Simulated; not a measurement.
**GaP: band-structure calculation (part 2 of 2)**

GaP (F-43m, 2 atoms in the cell); DFT, dielectric-dependent PBE0 (fraction 1/eps_inf of PBE), plane waves, PAW, no spin polarisation; cutoff 420 eV, 6×6×6 k-mesh, fixed occupations. The structure was built on a prototype by a generator. The geometry comes from this level: r2SCAN.

Geometry of the input (Å; fractional positions):
```
0.0000  2.7254  2.7254
2.7254  0.0000  2.7254
2.7254  2.7254  0.0000
Ga 0.0000  0.0000  0.0000
P  0.2500  0.2500  0.2500
```

## File bands.tsv
```
# k_distance	band_0	band_1	band_2	band_3	band_4	band_5	band_6	band_7	band_8	band_9	band_10	band_11	band_12
# fermi_ev = 6.798243
# lock_threshold_ev = 1e-6
# [0, 0, 0] at k_distance = 0.000000
# [-0.5, -0.5, 0] at k_distance = 1.152709
# [-0.375, -0.375, 0.25] at k_distance = 1.560253
# [-0.375, 0, 0.375] at k_distance = 2.266141
# [0, 0, 0.5] at k_distance = 2.972028
# [-0.5, -0.25, 0.25] at k_distance = 3.787116
# [0, 0.424479, 0.424479] at k_distance = 5.007994
# levels_relative_to = fermi_ev
# free_energy_ev = -4540.009649
# largest_residual_norms_ev = 1.946e-3 4.666e-4 5.971e-4 3.543e-4 6.410e-4 4.432e-4 3.656e-4 4.804e-4 4.771e-4 7.757e-4 9.747e-4 1.100e-3 1.206e-3
0.000000	-15.560348	-15.560348	-15.560348	-15.460591	-15.460591	-13.036368	0.000000	0.000000	0.000000	2.430215	4.476286	4.476286	4.476286
1.152709	-15.667040	-15.497400	-15.497400	-15.494554	-15.440192	-9.975683	-7.025840	-2.799122	-2.799122	2.143763	2.354551	11.416725	11.416725
1.560253	-15.651133	-15.515548	-15.506129	-15.479169	-15.449187	-10.013437	-6.804082	-4.107854	-2.350761	2.714569	5.425822	8.971050	8.971968
2.266141	-15.651133	-15.515548	-15.506129	-15.479169	-15.449187	-10.013437	-6.804082	-4.107854	-2.350761	2.714569	5.425822	8.971050	8.971968
2.972028	-15.630845	-15.536101	-15.536101	-15.454056	-15.454056	-10.907350	-6.914830	-1.165140	-1.165140	2.231149	5.319402	5.319402	8.916153
3.787116	-15.647601	-15.523268	-15.502059	-15.475670	-15.452432	-9.882127	-6.800877	-3.735849	-3.561136	5.274963	5.558954	6.753096	6.766977
5.007994	-15.662219	-15.501042	-15.501042	-15.492370	-15.441329	-10.343512	-6.542005	-2.698732	-2.698732	2.093158	2.668830	10.578890	10.578890
```

## File rho_z.tsv
```
# z_ang	rho[e/angstrom^3]
# format = dft-planar-average/11
# lattice	0.000000000	2.725399295	2.725399295
# lattice	2.725399295	0.000000000	2.725399295
# lattice	2.725399295	2.725399295	0.000000000
# sites	2
# site	31	0.000000000	0.000000000	0.000000000
# site	15	1.362699647	1.362699647	1.362699647
0.000000	1.503945e0
0.142752	1.374432e0
0.285503	1.041805e0
0.428255	7.237357e-1
0.571007	5.220680e-1
0.713759	4.153893e-1
0.856510	3.550312e-1
0.999262	3.132954e-1
1.142014	2.818811e-1
1.284766	2.583741e-1
1.427517	2.396799e-1
1.570269	2.215278e-1
1.713021	2.007454e-1
1.855772	1.776953e-1
1.998524	1.549333e-1
2.141276	1.353800e-1
2.284028	1.209139e-1
2.426779	1.120799e-1
2.569531	1.095328e-1
2.712283	1.143983e-1
2.855035	1.291694e-1
2.997786	1.588582e-1
3.140538	2.159824e-1
3.283290	3.324218e-1
3.426041	5.599186e-1
3.568793	9.206239e-1
3.711545	1.309902e0
```

## File v_z.tsv
```
# z_ang	v_es[eV]	v_tot[eV]
# format = dft-planar-average/11
# xc	{"exchange":"pbe","correlation":"pbe","exx":{"coeff":0.09640610261516219,"omega":null}}
# density_cutoff_ev	1680
# datasets	Ga=:simpson_from_first_knot:soft:fock:shift=0	P=:simpson_from_first_knot:soft:fock:shift=0
# lattice	0.000000000	2.725399295	2.725399295
# lattice	2.725399295	0.000000000	2.725399295
# lattice	2.725399295	2.725399295	0.000000000
# sites	2
# site	31	0.000000000	0.000000000	0.000000000
# site	15	1.362699647	1.362699647	1.362699647
0.000000	1.399250e0	-9.014694e0
0.142752	2.789259e-1	-1.039830e1
0.285503	-9.955323e-1	-1.181626e1
0.428255	-2.199932e0	-1.306176e1
0.571007	-3.075266e0	-1.389051e1
0.713759	-3.429837e0	-1.410912e1
0.856510	-3.183246e0	-1.363724e1
0.999262	-2.389913e0	-1.253375e1
1.142014	-1.198839e0	-1.094502e1
1.284766	2.647111e-1	-9.018965e0
1.427517	1.987423e0	-6.824803e0
1.570269	3.898632e0	-4.468385e0
1.713021	5.780651e0	-2.161085e0
1.855772	7.374593e0	-1.547627e-1
1.998524	8.505377e0	1.350978e0
2.141276	9.171048e0	2.324176e0
2.284028	9.484110e0	2.861849e0
2.426779	9.507283e0	3.001645e0
2.569531	9.249871e0	2.746579e0
2.712283	8.674721e0	2.089672e0
2.855035	7.776021e0	1.003984e0
2.997786	6.704802e0	-4.326850e-1
3.140538	5.642685e0	-2.040582e0
3.283290	4.685034e0	-3.636002e0
3.426041	3.834742e0	-5.122599e0
3.568793	3.056917e0	-6.479551e0
3.711545	2.290169e0	-7.738903e0
```

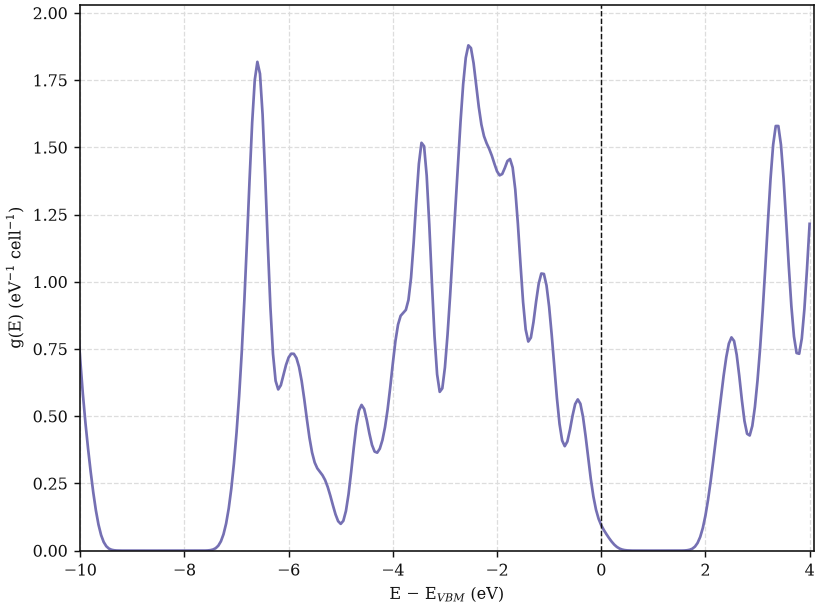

Density of states (the curve is built from the levels of the k mesh with Gaussians 0.4 eV wide, which also blur the band edges), with energies from the valence-band top. There is a gap of 2.14 eV on the k-point mesh. Small ripples come from the finite k-point mesh.

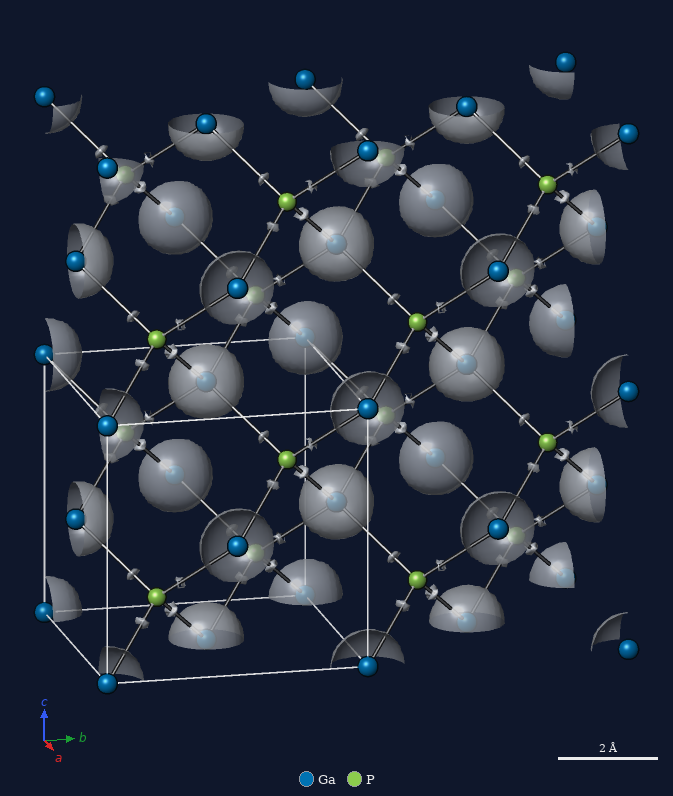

Isosurface of the valence pseudo-density at 0.8 e/Å³ (grey), seen slightly off an axis. Sticks mark near contacts. The outline is the cell set on symmetry axes. At this value the density breaks into separate islands; it holds about 50 % of the electrons treated as valence (semicore included). It is pinched off along the Ga–P (2.36 Å) contacts. On the grid the lowest density along these lines, outside the cores, is 0.53 e/Å³ (Ga–P, 2.36 Å). The plotted fields are those of the smooth pseudo-waves, so they aren't physical inside the PAW spheres.

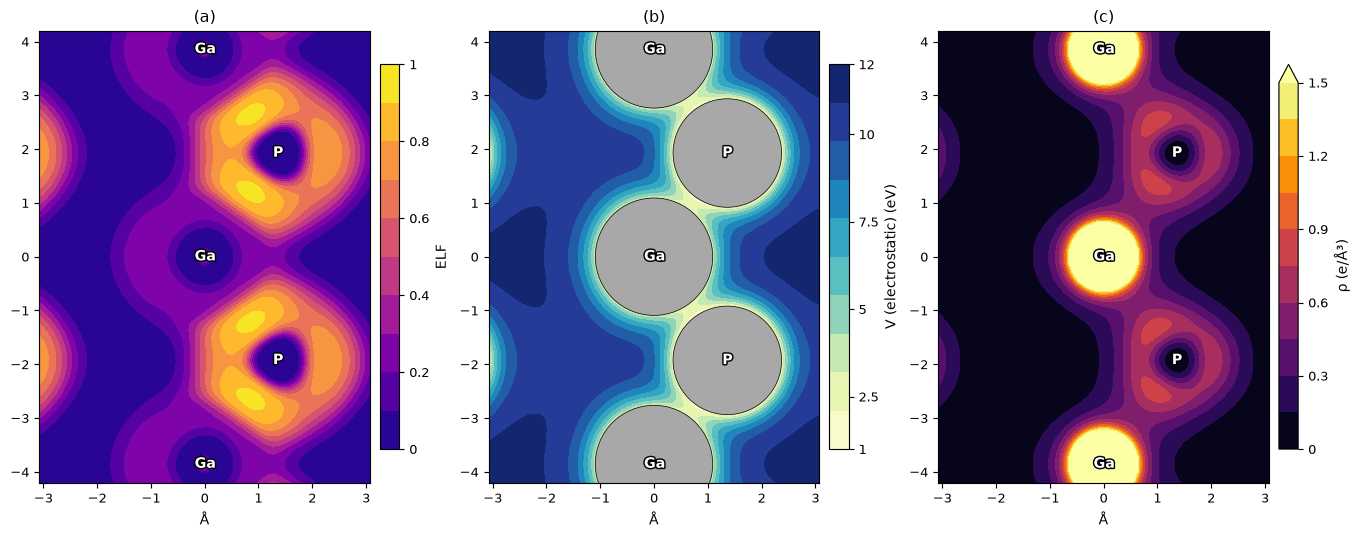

(a) electron localisation function; (b) electrostatic potential (local pseudopotential plus Hartree) felt by an electron; (c) valence pseudo-density on the (101) plane of the conventional cell. Grey discs, where drawn, cover atomic cores. Atoms in the plane: Ga and P. Ga–P (2.36 Å): ρ is about 0.55 e/Å³ halfway; the ELF is about 0.80 at the midpoint. Away from the nuclei the density in this plane falls to 0.02 e/Å³ at its lowest. The strong features right at Ga lie inside the PAW spheres (semicore, d or f shells) and say nothing about bonding. Outside the cores the potential energy rises away from the atoms and is highest about 2.4 Å from the nearest atoms; outside the discs it spans about 10 eV, and its zero is arbitrary.

## Results in brief

- outcome: converged
- space group (tolerance 0.01 Å): F-43m (216)
- electrons treated: 18
- free energy: −4540.0096 eV
- Fermi energy: 6.798 eV
- gap on the k-point mesh: 2.14 eV
- pressure: 1.70 GPa
- largest force (length of the vector): under 0.001 eV/Å
- wall time: 19 s (CPU time 66 s)
- peak memory: 1.3 GiB

Warnings of the run: the exchange loop's threshold is looser than advised for the stress; the SCF threshold is looser than advised for the printed stress.

Hardware used: 4 threads of Intel Xeon Platinum 8488C (Sapphire Rapids). The host was shared with other jobs. The program was a development build.
